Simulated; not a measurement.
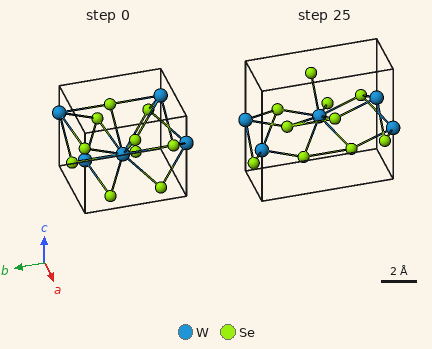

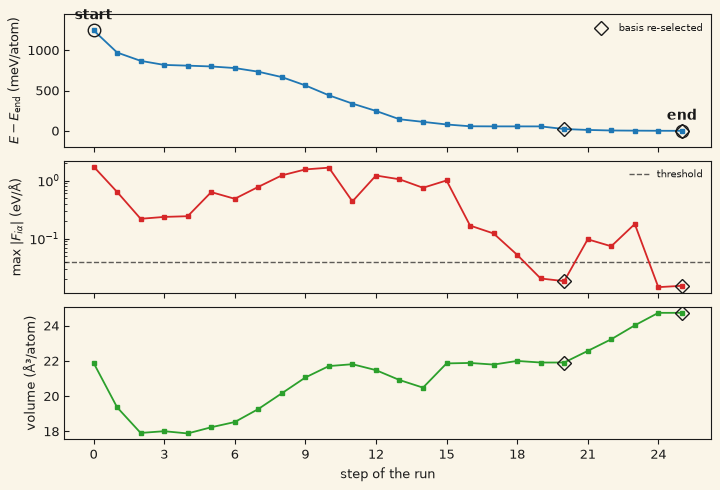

First and last geometry of a relaxation of crystalline WSe3 (a generated structure, set up in Pmmn) (coarse preliminary run), with the history of the run. Style: ball-and-stick. Shown: the cell of the calculation, from a free direction.

Level of theory: DFT PBE, scalar-relativistic, plane waves, PAW. (plane-wave cutoff 420 eV; k-point mesh 4 × 4 × 4; occupations gaussian; smearing width 0.1 eV; no spin polarisation; cell and atoms relaxed; force threshold 0.04 eV/Å; at most 70 steps)

### Did the run converge, and what did it change?

It converged. After 23 accepted moves (25 points after the start) the energy has fallen by 1247 meV per atom. Largest force component: 1.7 eV/Å at the start, 0.015 eV/Å at the end. The pressure goes from −14.43 to 0.18 GPa. The SCF was repeated twice at an unchanged geometry on a basis and grid sized afresh for the cell, which shifted the energy by 32.5 meV per atom at most. The largest moves relative to the cell, 1.53 Å, are those of W atoms. Largest moves by element: W 1.53 Å, Se 1.44 Å. Cell: a 5.124 → 3.263 Å (−36.3 %), b 6.121 → 7.914 Å (+29.3 %), c 5.584 → 7.660 Å (+37.2 %). Volume +13.0 %. Among the contacts that change: Se–W 3.182 → 7.150 Å, Se–Se 3.144 → 5.535 Å, Se–Se 3.078 → 5.031 Å, Se–Se 5.124 → 3.263 Å. Near contacts open: Se–W (3.06 → 4.68 Å), Se–W (3.18 → 7.15 Å). Bond angles that change, for instance: W–Se–W 109.8° → 76.0°, W–Se–W 109.0° → 79.7°, W–Se–W 88.0° → 107.6°. The space group stays Pmmn (No. 59). The run took 10 min on 1 thread of Arm Neoverse V2, on a shared host, peak memory 0.61 GiB.
